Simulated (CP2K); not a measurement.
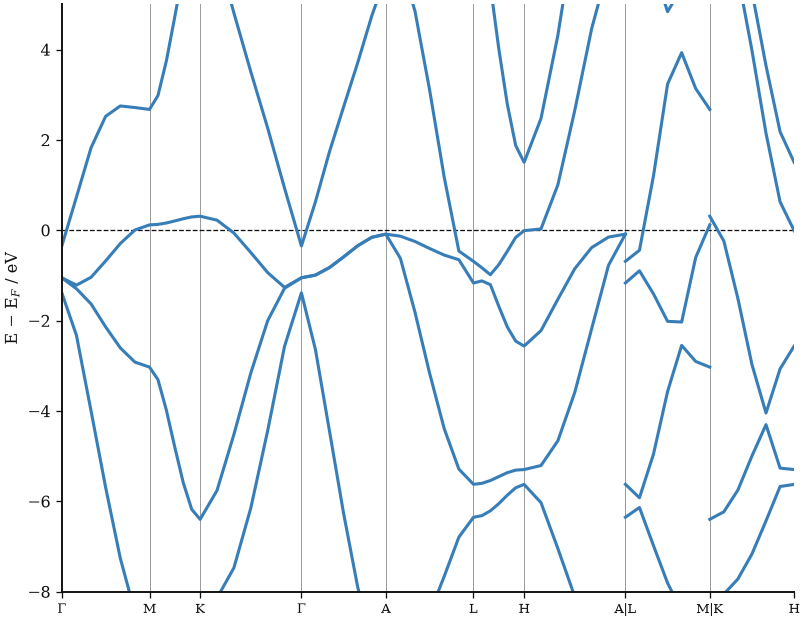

Band structure. Energies are counted from the Fermi level. The path has few k points, so lines between them are rough.

**Which Bravais lattice do the labels of the path belong to?**

A hexagonal (primitive) lattice: the path Γ–M–K–Γ–A–L–H–A|L–M|K–H runs through the special points of its Brillouin zone.

The CP2K input:

```
&GLOBAL
  PROJECT gan_bands
  RUN_TYPE ENERGY_FORCE
  PRINT_LEVEL LOW
&END GLOBAL
&FORCE_EVAL
  METHOD QS
  STRESS_TENSOR ANALYTICAL
  &DFT
    BASIS_SET_FILE_NAME BASIS_MOLOPT
    POTENTIAL_FILE_NAME GTH_POTENTIALS
    &MGRID
      CUTOFF 675
      REL_CUTOFF 60
      NGRIDS 4
    &END MGRID
    &QS
      METHOD GPW
      EPS_DEFAULT 1.0E-9
    &END QS
    &KPOINTS
      SCHEME MONKHORST-PACK 10 10 10
      GAMMA_CENTERED T
      SYMMETRY T
      SYMMETRY_BACKEND SPGLIB
    &END KPOINTS
    &SCF
      SCF_GUESS ATOMIC
      EPS_SCF 1.0E-6
      MAX_SCF 100
      ADDED_MOS 10
      CHOLESKY OFF
      EPS_EIGVAL 1.0E-7
      &DIAGONALIZATION ON
        ALGORITHM STANDARD
      &END DIAGONALIZATION
      &MIXING ON
        METHOD BROYDEN_MIXING
        ALPHA 0.4
        BETA 1.5
        NBUFFER 8
      &END MIXING
      &SMEAR ON
        METHOD FERMI_DIRAC
        ELECTRONIC_TEMPERATURE [K] 580.226
      &END SMEAR
    &END SCF
    &XC
      &XC_FUNCTIONAL
        &MGGA_X_R2SCAN
        &END MGGA_X_R2SCAN
        &MGGA_C_R2SCAN
        &END MGGA_C_R2SCAN
      &END XC_FUNCTIONAL
    &END XC
    &PRINT
      &KPOINTS ON
      &END KPOINTS
      &MULLIKEN ON
      &END MULLIKEN
      &MO ON
        ENERGIES T
        OCCUPATION_NUMBERS T
        &EACH
          QS_SCF 0
        &END EACH
        ADD_LAST NUMERIC
      &END MO
      &BAND_STRUCTURE
        FILE_NAME bands.bs
        ADDED_MOS 2
        &KPOINT_SET
          UNITS B_VECTOR
          NPOINTS 6
          SPECIAL_POINT GAMMA 0.00000000 0.00000000 0.00000000
          SPECIAL_POINT M 0.50000000 0.00000000 0.00000000
          SPECIAL_POINT K 0.33333333 0.33333333 0.00000000
          SPECIAL_POINT GAMMA 0.00000000 0.00000000 0.00000000
          SPECIAL_POINT A 0.00000000 0.00000000 0.50000000
          SPECIAL_POINT L 0.50000000 0.00000000 0.50000000
          SPECIAL_POINT H 0.33333333 0.33333333 0.50000000
          SPECIAL_POINT A 0.00000000 0.00000000 0.50000000
        &END KPOINT_SET
        &KPOINT_SET
          UNITS B_VECTOR
          NPOINTS 6
          SPECIAL_POINT L 0.50000000 0.00000000 0.50000000
          SPECIAL_POINT M 0.50000000 0.00000000 0.00000000
        &END KPOINT_SET
        &KPOINT_SET
          UNITS B_VECTOR
          NPOINTS 6
          SPECIAL_POINT K 0.33333333 0.33333333 0.00000000
          SPECIAL_POINT H 0.33333333 0.33333333 0.50000000
        &END KPOINT_SET
      &END BAND_STRUCTURE
    &END PRINT
  &END DFT
  &SUBSYS
    &CELL
      ABC 2.9806400000 2.9806400350 2.6833700000
      ALPHA_BETA_GAMMA 90.0000000000 90.0000000000 119.9999996111
      PERIODIC XYZ
    &END CELL
    &COORD
      SCALED
      Ga  0.6666700000 0.3333300000 0.5000000000
      N   0.0000000000 0.0000000000 0.0000000000
    &END COORD
    &KIND Ga
      BASIS_SET DZVP-MOLOPT-SR-GTH-q13
      POTENTIAL GTH-PBE-q13
    &END KIND
    &KIND N
      BASIS_SET DZVP-MOLOPT-SR-GTH-q5
      POTENTIAL GTH-PBE-q5
    &END KIND
    &PRINT
      &ATOMIC_COORDINATES ON
      &END ATOMIC_COORDINATES
      &CELL ON
      &END CELL
    &END PRINT
  &END SUBSYS
  &PRINT
    &FORCES ON
    &END FORCES
    &STRESS_TENSOR ON
    &END STRESS_TENSOR
  &END PRINT
&END FORCE_EVAL
```

System: GaN, space group P-6m2, 2 atoms in the cell.

Computed with CP2K: r2SCAN, GTH_POTENTIALS Ga GTH-PBE-q13, N GTH-PBE-q5; DZVP-MOLOPT-SR-GTH basis, no spin polarisation, no spin-orbit coupling, 10×10×10 k mesh, Fermi-Dirac smearing of 0.05 eV.

**Is there a gap at the Fermi level?**

A metal: bands cross the Fermi level along this path.

The potentials were made for another functional. The basis of atomic orbitals isn't converged, which shifts gaps and empty levels. The k mesh is thin for a metal, so its Fermi level is uncertain. The cell is at −6 GPa in this functional and basis. The usual form of GaN is wurtzite. Bands are joined in order of energy, so crossings between the computed points show as kinks or gaps.

Timing: the r2SCAN band structure behind this (2 atoms in its input) took 2.5 min of wall time on one thread of Arm Neoverse V2. The command was `OMP_NUM_THREADS=1 cp2k.psmp -i gan_bands.inp -o gan_bands.out`. The host was shared with other jobs, which can slow a run.
